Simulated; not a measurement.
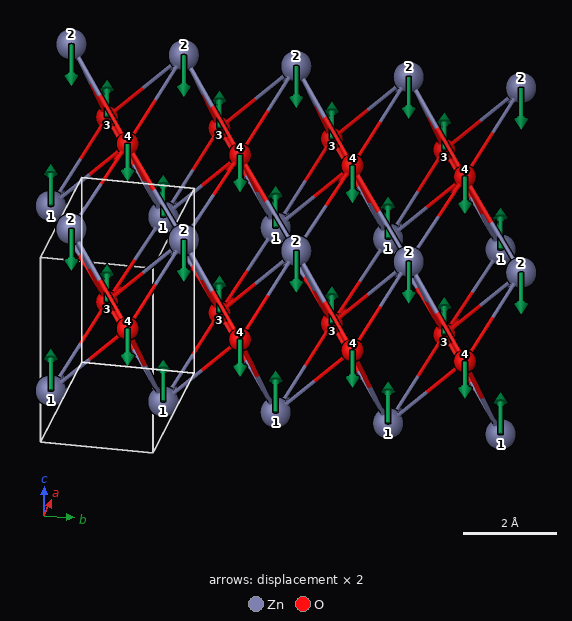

A relaxation of crystalline ZnO (a generated structure, set up in Pmma) (coarse preliminary run). The starting structure is drawn; green arrows show the displacements (the part carried along by the change of the cell is left out), magnified 2 times.

Style: ball-and-stick. Shown: the cell of the calculation, repeated 1 × 4 × 2 with one cell outlined, from a free direction.

The calculation used an electronic-structure code, DFT PBE, scalar-relativistic, plane waves, PAW.

The input:
```yaml
crystal:
  lattice:
    - [4.06339664, 0.0, 0.0]
    - [0.0, 2.48131906, 0.0]
    - [0.0, 0.0, 4.41445376]
  atoms:
    - { symbol: Zn, position: [0.25, 0.0, 0.17051655] }
    - { symbol: Zn, position: [0.75, 0.0, 0.82948345] }
    - { symbol: O, position: [0.25, 0.5, 0.68046874] }
    - { symbol: O, position: [0.75, 0.5, 0.31953126] }
basis:
  ecutwfc: 420
kpoints:
  mp_grid: { grid: [4, 8, 4] }
hamiltonian:
  xc: pbe
scf:
  occupations: { method: gaussian, width: 0.1 }
  lower_state_search: "off"
output:
  forces: true
  stress: true
  eigenvalues: true
relax:
  adjacent_minimum: "off"
  f_tol: 0.04
  max_steps: 70
  cell: { stress_tol: 0.4 }
```

Command:
```bash
dft run input.yaml --threads 1 --pin off --max-ram 2048MiB --backend cpu --events-out ev --progress --plain --runs-dir out
```

Question: What happened in the run?

Answer: The largest moves relative to the cell, 0.53 Å, are those of Zn1 and Zn2. Zn1 goes along +c. Largest moves by element: Zn 0.53 Å, O 0.47 Å. The volume changes by +23.2 %, with a 4.063 → 2.877 Å (−29.2 %), b 2.481 → 2.833 Å (+14.2 %), c 4.414 → 6.728 Å (+52.4 %). Some distances before and after: Zn1–O3 2.494 → 3.638 Å, Zn1–O3 (another image) 2.570 → 3.662 Å, Zn1–O4 2.470 → 2.019 Å. The space group, which depends on the tolerance, stays Pmma (No. 51). Over 19 accepted moves (24 points after the start) the energy falls by 977 meV per atom. Largest force component: 2.2 eV/Å at the start, 0.0033 eV/Å at the end. The pressure goes from −7.66 to 0.05 GPa. The SCF was repeated 5 times at an unchanged geometry on a basis and grid sized afresh for the cell, which shifted the energy by 44.0 meV per atom at most. The run took 58 s on 1 thread of Intel(R) Xeon(R) Platinum 8488C (Sapphire Rapids) (shared host), peak memory 0.49 GiB.

Limits of the set-up: the k-point mesh may be coarse for a cell with partly filled bands.
